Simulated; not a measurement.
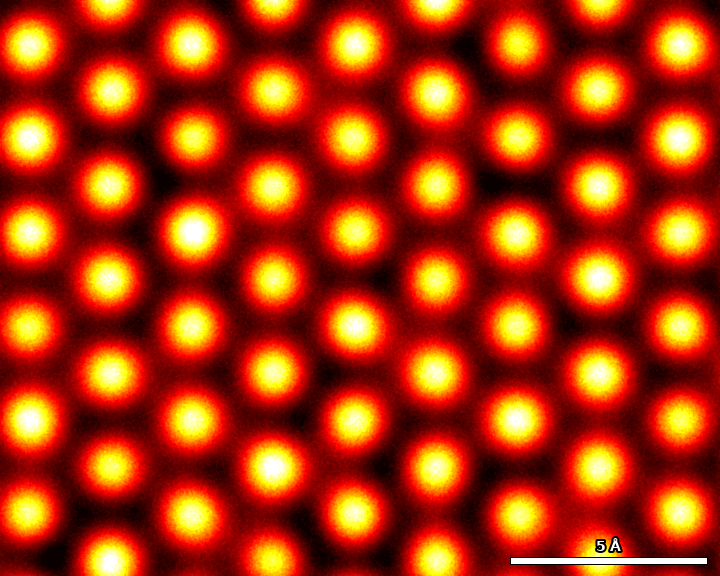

HAADF-like image of LiBr (P6_3mc, No. 186). Simulated incoherent Z contrast: every atom adds Z^1.7 spread by a probe of 1.30 Å full width; channelling and multiple scattering are left out. The probe carries 25 % of its weight in a tail 2.5 times as wide. Shot noise and the speckle of an amorphous layer were added. Structure: the geometry relaxed with DFT PBE, scalar-relativistic, plane waves, PAW; the starting structure was generated, so it need not be a known form of this composition.

```cif
data_structure
_symmetry_space_group_name_H-M 'P6_3mc'
_symmetry_Int_Tables_number 186
_cell_length_a 4.1771
_cell_length_b 4.1771
_cell_length_c 20.3629
_cell_angle_alpha 90.000
_cell_angle_beta 90.000
_cell_angle_gamma 120.000
_cell_volume 307.69
loop_
_atom_site_label
_atom_site_type_symbol
_atom_site_symmetry_multiplicity
_atom_site_Wyckoff_symbol
_atom_site_fract_x
_atom_site_fract_y
_atom_site_fract_z
_atom_site_occupancy
Li1 Li 2 a 0.00000 0.00000 0.00009 1
Br1 Br 2 a 0.00000 0.00000 0.12529 1
Li2 Li 2 b 0.33333 0.66667 0.16612 1
Br2 Br 2 b 0.33333 0.66667 0.29175 1
Li3 Li 2 b 0.66667 0.33333 0.33309 1
Br3 Br 2 b 0.66667 0.33333 0.45866 1
```

**Along which zone axis is the crystal seen: [210], [100], [001] or [311]? (Directions equivalent by symmetry count as one.)**

[001]. The projected cells are 2.09 × 3.39 Å, 90° for [210]; 3.62 × 20.36 Å, 90° for [100]; 2.41 × 2.41 Å, 120° for [001]; 3.73 × 3.90 Å, 114° for [311], and the image repeats as the [001] one does.

The PBE cell relaxation behind this (12 atoms in its input) took 69 s of wall time on one thread of Arm Neoverse V1, with a peak memory of 0.5 GiB. Command: `dft run input.yaml --threads 1 --pin off --max-ram 2560MiB --backend cpu --events-out ev --progress --plain --runs-dir out`. The host was shared with other jobs. The program was a development build.
